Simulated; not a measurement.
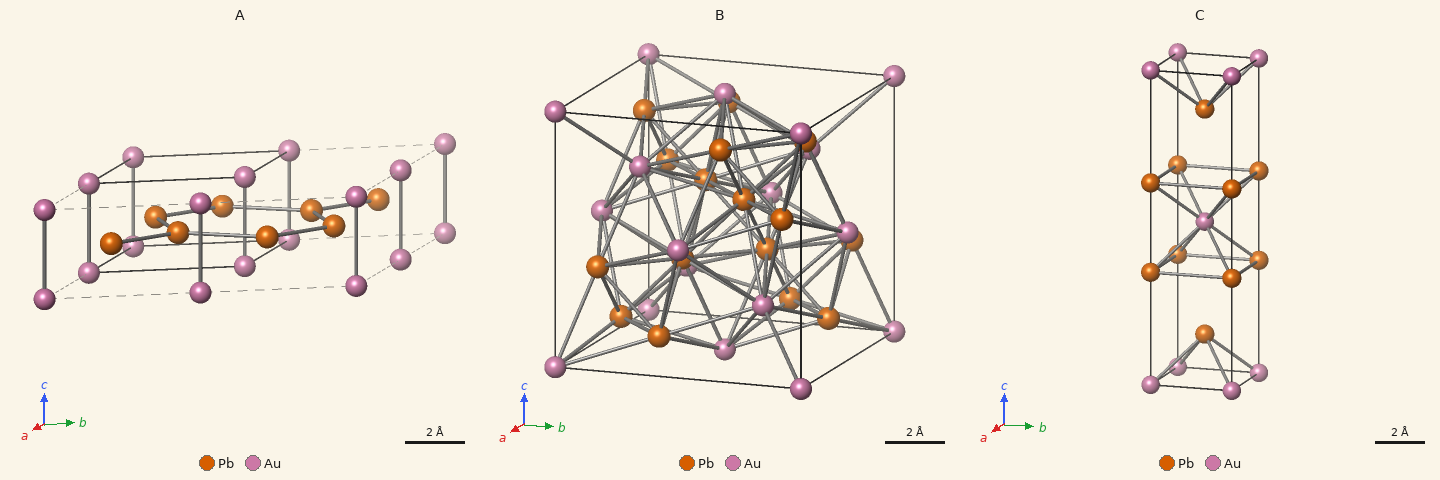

Three structures of Pb2Au, each relaxed to rest (conventional cells in solid outline, small ones repeated, each panel with its own scale). Method: DFT PBE, scalar-relativistic, plane waves, PAW, without spin polarisation.

> What are the structures shown?

A: AlB₂ type, P6/mmm; B: cubic Laves phase (C15, MgCu₂ type), Fd-3m; C: 6 atoms a cell on a body-centred tetragonal lattice, I4/mmm.

> Which of these is lowest in energy, and how far above it do the others lie?

C, then A (+258 meV/atom) and B (+484 meV/atom), energies at zero smearing.

> Collect the results in a table.

| panel | structure | E − E(lowest) (meV/atom) | volume (Å³/atom) | gap (eV) |
| --- | --- | --- | --- | --- |
| C | I4/mmm | 0 | 27.1 | metal |
| A | P6/mmm | 258 | 27.4 | metal |
| B | Fd-3m | 484 | 30.1 | metal |

Some of these may be structure types tried for this composition rather than known phases, and the most stable form need not be among them. Gaps are taken on the k-mesh or band path of each run.

Timing: 3 timed runs behind this (PBE cell relaxation; inputs of 3 to 6 atoms) took 42 s to 6.3 min of wall time each, on one thread of Arm Neoverse V1. Launch command: `dft run input.yaml --threads 1 --pin off --max-ram 2560MiB --backend cpu --events-out ev --progress --plain --runs-dir out`. The hosts were shared, and the program was a development build.
